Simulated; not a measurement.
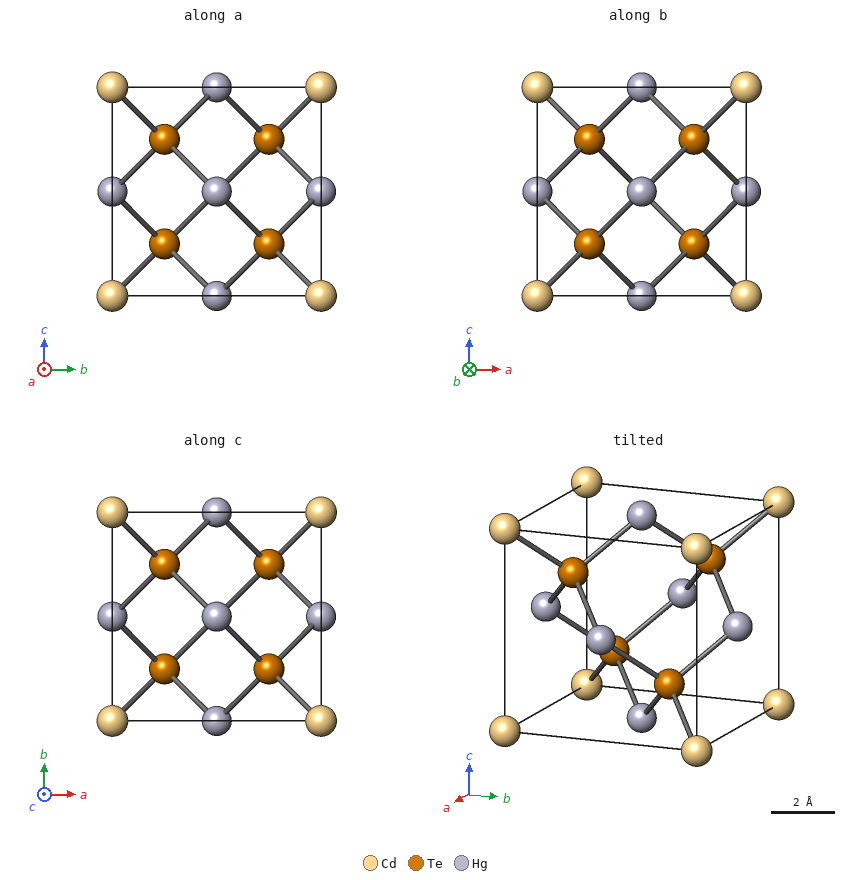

Crystal structure, ball-and-stick style, seen along the a axis, along the b axis, along the c axis and slightly off an axis. Lines trace the edges of the conventional unit cell.

Lattice parameters: a = 6.643 Å, b = 6.643 Å, c = 6.643 Å, α = 90.00°, β = 90.00°, γ = 90.00°. Put a along x and b in the xy plane.

### Give the structure in the form of a POSCAR file.

```
Cd Te Hg
1.0
     6.643    0.000    0.000
     0.000    6.643    0.000
     0.000    0.000    6.643
Cd Te Hg
1 4 3
Direct
  0.0000 0.0000 0.0000
  0.2493 0.2493 0.2493
  0.7507 0.7507 0.2493
  0.7507 0.2493 0.7507
  0.2493 0.7507 0.7507
  0.5000 0.5000 0.0000
  0.5000 0.0000 0.5000
  0.0000 0.5000 0.5000
```

It derives from a structure type filled with these elements by a generator (whether the compound takes this form wasn't checked). A relaxation with DFT, PBE, plane waves, PAW gave the geometry drawn.

Run time: the PBE relaxation behind this (8 atoms in its input) took 28 s of wall time on 2 threads of AMD EPYC 7R13 (Zen 3), with a peak memory of 0.83 GiB. The host was shared, and the program was a development build.
